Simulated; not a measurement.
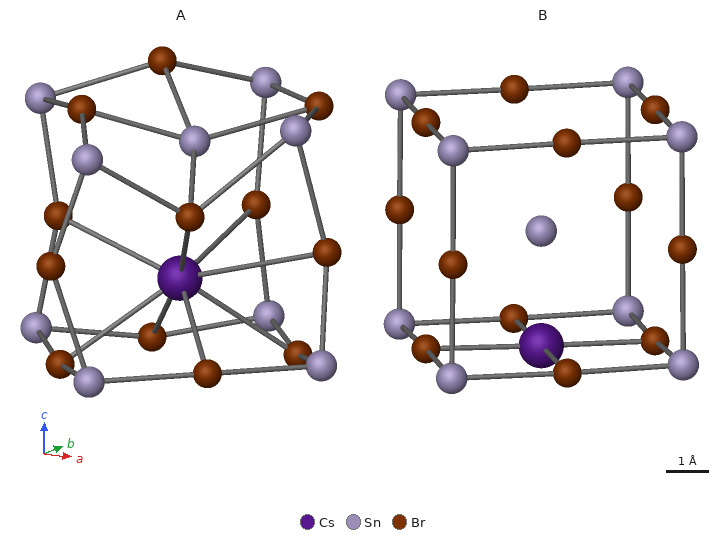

Two geometries of a defect cell of composition Cs8Sn9Br24, drawn at one scale. One is the start of a relaxation, the other its converged end. Style: ball-and-stick. Shown: the atoms within 5.0 Å of the atom that moves most (axes of the conventional cell (2 times the calculation's cell) (origin shifted)), from a free direction. Lengths and directions refer to the drawn axes.

The calculation used an electronic-structure code, DFT, PBEsol, PAW, plane waves. (plane-wave cutoff 420 eV; k-point mesh 1 × 1 × 1; mesh shifted by (0.25, 0.25, 0.25); no spin polarisation; atoms relaxed in a fixed cell; force threshold 0.03 eV/Å; at most 80 steps)

Which geometry has the lower energy?

Structure A is the relaxed one. After 34 geometry steps the energy has fallen by 6.084 eV per cell of the calculation. The largest force component goes from 3.7 to 0.023 eV/Å. The forces were under the threshold at step 17 (counted from 0), but the run went on from there. The atom that moves furthest is a Sn atom (2.37 Å roughly along +c). By element the largest moves are Sn 2.37 Å, Br 1.89 Å, Cs 1.67 Å. The cell stays as it was. Near-neighbour distances that change, for instance: Br–Cs 6.426 → 3.684 Å, Br–Cs 4.986 → 3.648 Å, Br–Sn 4.076 → 2.833 Å, Br–Cs 4.978 → 3.791 Å. New near contacts form: Br–Cs (4.98 → 3.79 Å), Br–Cs (4.99 → 3.65 Å), Br–Cs (5.00 → 4.15 Å), Br–Cs (6.43 → 3.68 Å). Bond angles that change, for instance: Br–Cs–Br 179.1° → 111.9°, Br–Cs–Br 179.2° → 115.1°, Br–Cs–Br 90.2° → 70.8°. The run took 6.8 min on 7 threads of Arm Neoverse-V2, peak memory 2.3 GiB.
